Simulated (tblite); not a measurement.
# Single-point calculation, with input and output: MgI2

The run: single-point calculation of MgI2 (R-3m, 3 atoms in the cell). Method and program: GFN2-xTB tight binding on a periodic cluster of cells at the zone centre (tblite 0.8.0).

The structure was built on a prototype by a generator. The geometry comes from this level: r2scan-rvv10 (a point of a series of volumes). It belongs to a series of runs on one base structure; here: volume -6%.

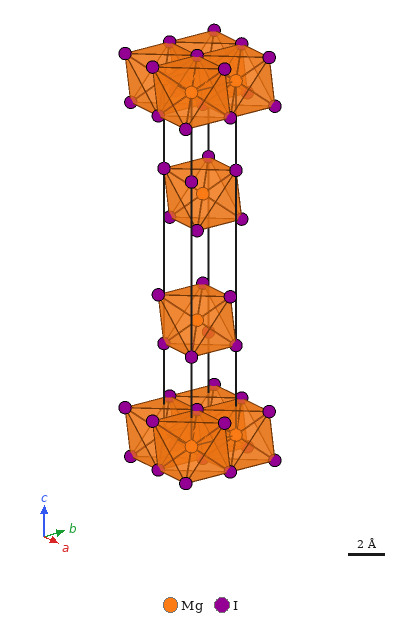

Fig. 1: The structure (polyhedral view of the cell 3 times as large as that of the calculation, set on its symmetry axes, seen slightly off an axis; polyhedra are completed across the faces of the cell).

### Key numbers

| quantity | value |
| --- | --- |
| outcome | converged |
| space group (tolerance 0.01 Å) | R-3m (166) |
| electrons treated | 16 |
| total energy | −227.5151 eV |
| band gap | 4.80 eV |
| pressure | 4.72 GPa |
| hardware | 1 thread of Arm Neoverse N1, 98 GiB of memory available, shared host |
| wall time | 14 s |
| peak memory | 0.16 GiB |

### The input
```python
import json
from ase import Atoms
from ase.build import make_supercell
from ase.units import Bohr, GPa, Hartree
from tblite.interface import Calculator

atoms = Atoms(['Mg', 'I', 'I'],
              cell=[[2.03624405, 1.17562605, 6.75164642], [-2.03624405, 1.17562605, 6.75164642], [0.0, -2.35125211, 6.75164642]],
              scaled_positions=[[0.0, 0.0, 0.0], [0.252688264, 0.252688264, 0.252688264], [0.747311736, 0.747311736, 0.747311736]],
              pbc=True)
cluster = make_supercell(atoms, [[3, -3, 0], [0, 3, -3], [1, 1, 1]])
calc = Calculator('GFN2-xTB', cluster.numbers, cluster.positions / Bohr, lattice=cluster.cell[:] / Bohr, periodic=cluster.pbc)
calc.set('temperature', 0.02 / Hartree)
calc.set('max-iter', 150)
res = calc.singlepoint()
levels = res.get('orbital-energies') * Hartree
nv = round(res.get('orbital-occupations').sum() / 2)
cells = len(cluster) // len(atoms)
out = {'energy_per_cell': res.get('energy') * Hartree / cells, 'homo': levels[nv - 1], 'lumo': levels[nv],
       'stress': (-res.get('virial') * Hartree / cluster.get_volume() / GPa).tolist(), 'charges': res.get('charges')[:len(atoms)].tolist(), 'electrons': 2 * nv / cells}
json.dump(out, open('results.json', 'w'))
for key, value in out.items():
    print(key, value)
```

Run as:
```bash
python run.py
```

### Log
```
------------------------------------------------------------
  cycle        total energy    energy error   density error
------------------------------------------------------------
      1     -211.6208043457  -2.1194171E+02   7.0318427E-01
      2     -223.0425806783  -1.1421776E+01   1.0793979E+00
      3     -217.1498913318   5.8926893E+00   1.5126411E+00
      4     -217.0577253649   9.2165967E-02   8.9410873E-01
      5     -221.7539335253  -4.6962082E+00   2.1376154E-01
      6     -225.7244959175  -3.9705624E+00   2.6360709E-02
      7     -225.4595870633   2.6490885E-01   1.0006231E-01
      8     -225.6993722116  -2.3978515E-01   5.2387017E-02
      9     -225.7375386918  -3.8166480E-02   2.4576278E-02
     10     -225.7466177397  -9.0790479E-03   8.4455941E-03
     11     -225.7475403066  -9.2256684E-04   1.2742951E-03
     12     -225.7476537354  -1.1342885E-04   5.1879299E-04
     13     -225.7476304718   2.3263662E-05   1.1837816E-03
     14     -225.7476181900   1.2281805E-05   1.3601891E-03
     15     -225.7476598524  -4.1662471E-05   3.2048624E-04
     16     -225.7476620408  -2.1883586E-06   2.9945361E-05
     17     -225.7476620775  -3.6721218E-08   1.3519060E-05
------------------------------------------------------------

 total:                                  13.231 sec
energy_per_cell -227.51506581072266
homo -12.361039654848055
lumo -7.563148380350728
stress [[6.187211451109667, -6.037692005765098e-05, 2.9678723149997005e-07], [-6.037692005772485e-05, 6.187141605340544, 8.635808494429416e-07], [2.96787231478449e-07, 8.635808493206481e-07, 1.789506302681362]]
charges [0.4421947636394159, -0.22109518964942093, -0.22109410778647584]
electrons 16.0
```
